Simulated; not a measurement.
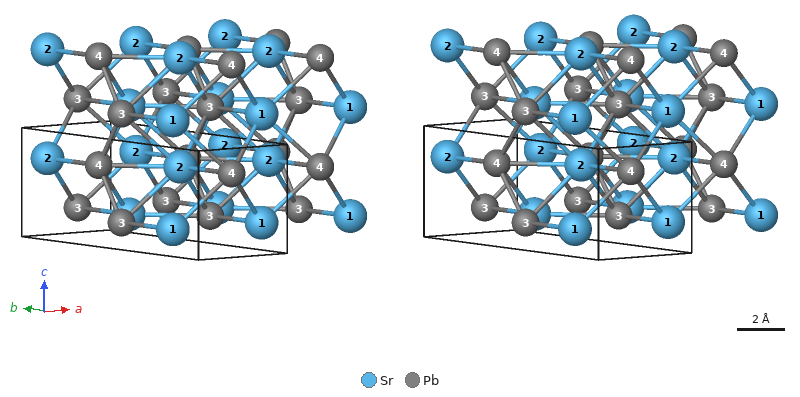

Two geometries of crystalline SrPb (a generated structure, set up in Cmcm) (coarse preliminary run), drawn at one scale. One is the start of a relaxation, the other its converged end. A ball-and-stick model of the conventional cell (2 times the calculation's cell), repeated 2 × 1 × 2 with one cell outlined, seen from a free direction. Lengths and directions refer to the drawn axes.

Level of theory: DFT PBE, scalar-relativistic, plane waves, PAW. Settings: plane-wave cutoff 420 eV; k-point mesh 4 × 4 × 4; occupations gaussian; smearing width 0.1 eV; no spin polarisation; cell and atoms relaxed; force threshold 0.05 eV/Å; at most 80 steps.

Q: Which geometry has the lower energy?

A: The right one is the relaxed one. After 2 accepted moves (3 points after the start) the energy has fallen by 125 meV per atom. The largest force component goes from 1.8 to 0.049 eV/Å. Pressure: 3.19 GPa at the start and 0.03 GPa at the end. The SCF was repeated once at an unchanged geometry on a basis and grid sized afresh for the cell, which shifted the energy by 0.1 meV per atom at most. The largest moves relative to the cell, 0.22 Å, are those of Pb3 and Pb4. Pb4 goes along +b. Largest moves by element: Pb 0.22 Å, Sr 0.13 Å. Cell: a 4.785 → 5.020 Å (+4.9 %), b 12.644 → 12.489 Å (−1.2 %), c 4.715 → 4.810 Å (+2.0 %). Volume +5.7 %. Among the contacts that change: Pb3–Pb4 2.860 → 3.158 Å, Sr1–Pb3 3.676 → 3.540 Å, Sr1–Pb3 (another image) 3.567 → 3.690 Å, Sr1–Pb4 3.512 → 3.538 Å. The space group stays Cmcm (No. 63). Cost: 8.6 s on 4 threads of Intel(R) Xeon(R) Platinum 8259CL CPU @ 2.50GHz (Skylake/Cascade Lake), with other jobs on the host, peak memory 0.64 GiB.
